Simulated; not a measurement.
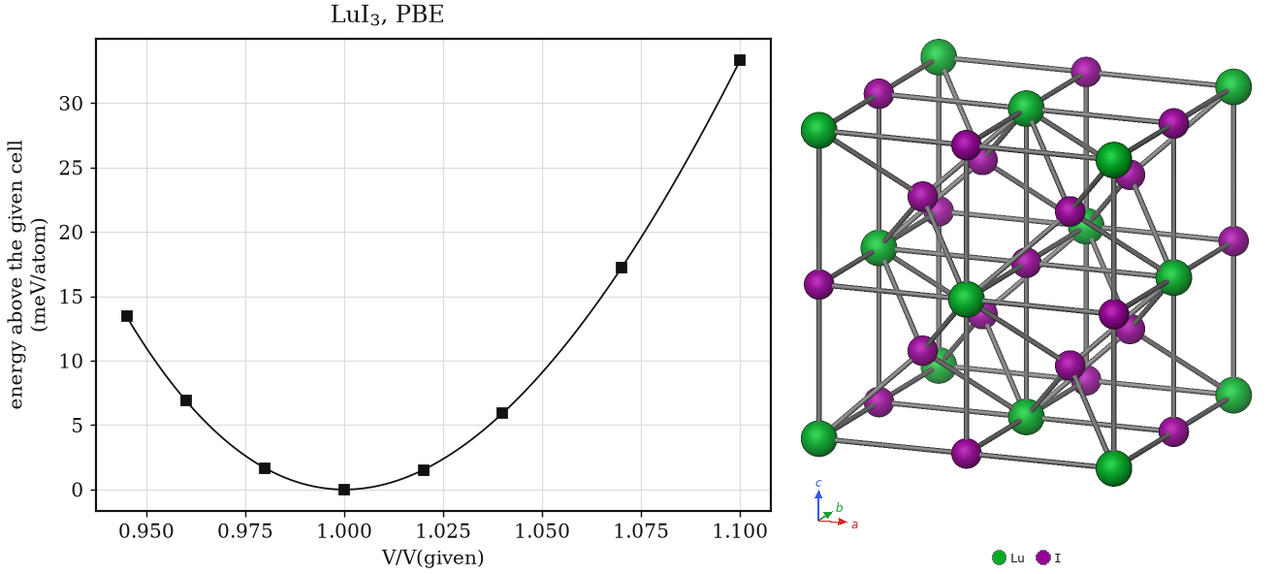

Calculation: plane-wave density functional theory, PAW datasets, Gaussian smearing 0.05 eV: equation of state, the given cell scaled in volume with shape and atoms relaxed at each volume (as far as symmetry leaves them free); third-order Birch-Murnaghan fit. Level: PBE, no spin polarisation.

PAW set soft_2; wave cutoff 420 eV; k mesh 8×8×8; symmetry use detected.

Cell as given: a = 5.642 Å, b = 5.642 Å, c = 5.642 Å, α = 60.00°, β = 60.00°, γ = 60.00°; 4 atoms.

**Figure.** Energy above the given cell against V/V(given) for LuI₃, space group Fm-3m (No. 225) (cell built by us, not taken from a database). The conventional cell is drawn beside the plot.

V(given) is 31.75 Å³/atom.

A third-order Birch–Murnaghan fit gives V0 = 31.75 Å³/atom, B0 = 40.3 GPa and B′ = 4.6. The energy above the given cell is 13.43 meV/atom at V/V(given) 0.945 and 33.33 meV/atom at 1.100; the lowest computed point is at V/V(given) 1.000 (0.00 meV/atom), in a single well.

Run times: 8 of the runs behind this (PBE single point; inputs of 4 atoms) took 5.5 to 38 s of wall time each (median 6.8 s), on 2 threads of Arm Neoverse V1. The hosts were shared, and the program was a development build.
